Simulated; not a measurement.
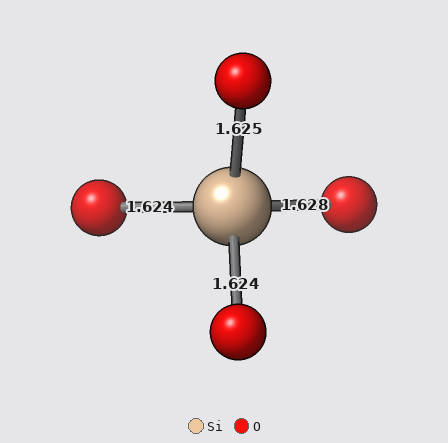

The surroundings of site Si2 (at 0.000, 0.731, 0.251) in SiO₂ (Cc, No. 9), with bond lengths in Å.

Source of the atomic positions: the input geometry of an electronic-structure calculation (not necessarily at equilibrium); the starting structure was generated, so it need not be a known form of this composition.

```
Si O
1.0
     8.74123    0.00000    0.00000
     0.00000    5.14894    0.00000
    -2.87102    0.00000    8.35861
Si O
8 16
Direct
  0.87501 0.22621 0.37589
  0.87501 0.77379 0.87589
  0.99960 0.73111 0.25069
  0.99960 0.26889 0.75069
  0.37501 0.72621 0.37589
  0.37501 0.27379 0.87589
  0.49960 0.23111 0.25069
  0.49960 0.76889 0.75069
  0.94186 0.43996 0.27756
  0.38622 0.55976 0.80216
  0.98428 0.76400 0.06356
  0.98428 0.23600 0.56356
  0.18698 0.78127 0.35934
  0.18698 0.21873 0.85934
  0.38622 0.44024 0.30216
  0.94186 0.56004 0.77756
  0.44186 0.93996 0.27756
  0.88622 0.05976 0.80216
  0.48428 0.26400 0.06356
  0.48428 0.73600 0.56356
  0.68698 0.28127 0.35934
  0.68698 0.71873 0.85934
  0.88622 0.94024 0.30216
  0.44186 0.06004 0.77756
```

Bond valence s = exp((R0 − d)/b), R0 fitted to published crystal structures with b = 0.37 Å; R0 in Å: Si4+–O 1.620.

Question: Calculate the bond-valence sum of Si2 from the bonds drawn.

Answer: 2 × 0.989 + 1 × 0.987 + 1 × 0.979 = 3.94 v.u., against a formal valence of 4: a close match.

Question: And over the whole structure?

Answer:
```json
{"site": "Si1", "x, y, z": "0.875, 0.226, 0.376", "formal valence": "+4", "bond-valence sum": "3.97", "difference": "-0.03"}
{"site": "Si2", "x, y, z": "0.000, 0.731, 0.251", "formal valence": "+4", "bond-valence sum": "3.97", "difference": "-0.03"}
{"site": "O1", "x, y, z": "0.942, 0.440, 0.278", "formal valence": "−2", "bond-valence sum": "1.99", "difference": "-0.01"}
{"site": "O2", "x, y, z": "0.386, 0.560, 0.802", "formal valence": "−2", "bond-valence sum": "1.98", "difference": "-0.02"}
{"site": "O3", "x, y, z": "0.984, 0.764, 0.064", "formal valence": "−2", "bond-valence sum": "1.99", "difference": "-0.01"}
{"site": "O4", "x, y, z": "0.187, 0.781, 0.359", "formal valence": "−2", "bond-valence sum": "1.97", "difference": "-0.03"}
```

These sums include all anions within 5 Å. The global instability index (root mean square of the differences over all atoms) is 0.02 v.u.: little strain. The cell was not relaxed for this table, and a volume that is off by a few per cent shifts all sums together.

Run time: the PBE single point behind this (12 atoms in its input) was stopped at its time limit after 5.3 min of wall time on one thread of Arm Neoverse V2, with a peak memory of 1.1 GiB. Command: `dft run input.yaml --threads 1 --pin off --max-ram 2048MiB --backend cpu --events-out ev --progress --plain --runs-dir out`. The host was shared with other jobs. The program was a development build.
